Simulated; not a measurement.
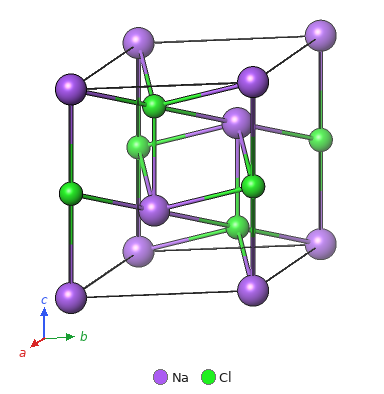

The figure gives a ball-and-stick picture of the atoms, viewed slightly off an axis. The lines enclose the conventional unit cell; boundary atoms appear with their images.

NaCl, space group R-3m (No. 166), a = 4.893 Å, b = 4.893 Å, c = 5.754 Å, α = 90.00°, β = 90.00°, γ = 120.00°. The initial geometry was a structure type filled with these elements by a generator (whether the compound takes this form wasn't checked). The cell was then strained or its atoms displaced on purpose. It was run through an electronic-structure code as a DFT input.

This one geometry was computed with an electronic-structure code (DFT, plane waves, PAW) at three levels of theory: HSE06, r2SCAN and PBE. It was relaxed with r2SCAN and then strained.

> How does the band gap change with the level of theory?

PBE: a gap of 4.26 eV, indirect; r2SCAN: a gap of 5.09 eV, indirect; HSE06: a gap of 5.60 eV, indirect.

> Collect the results in a table.

| level | cutoff (eV) | k-mesh of the run's cell | gap (eV) | pressure (GPa) |
| --- | --- | --- | --- | --- |
| HSE06 | 420 | 6×6×6 | 5.60 | 1.9 |
| r2SCAN | 500 | 8×8×8 | 5.09 | 1.4 |
| PBE | 420 | 8×8×8 | 4.26 | 2.6 |

Gaps are taken on the k-mesh, the band path or extra points of each run.

Wall-clock times with 2 atoms in the input: PBE single point, 1.1 s; r2SCAN single point, 2.9 s; HSE06 single point, 27 s. They ran on 4 threads of Arm Neoverse N1. Launch command: `dft run input.yaml --threads 4 --pin off --max-ram 3686MiB --backend cpu --events-out ev --progress --plain --runs-dir out`. Each time covers all that its run computed. The hosts were shared, and the program was a development build.
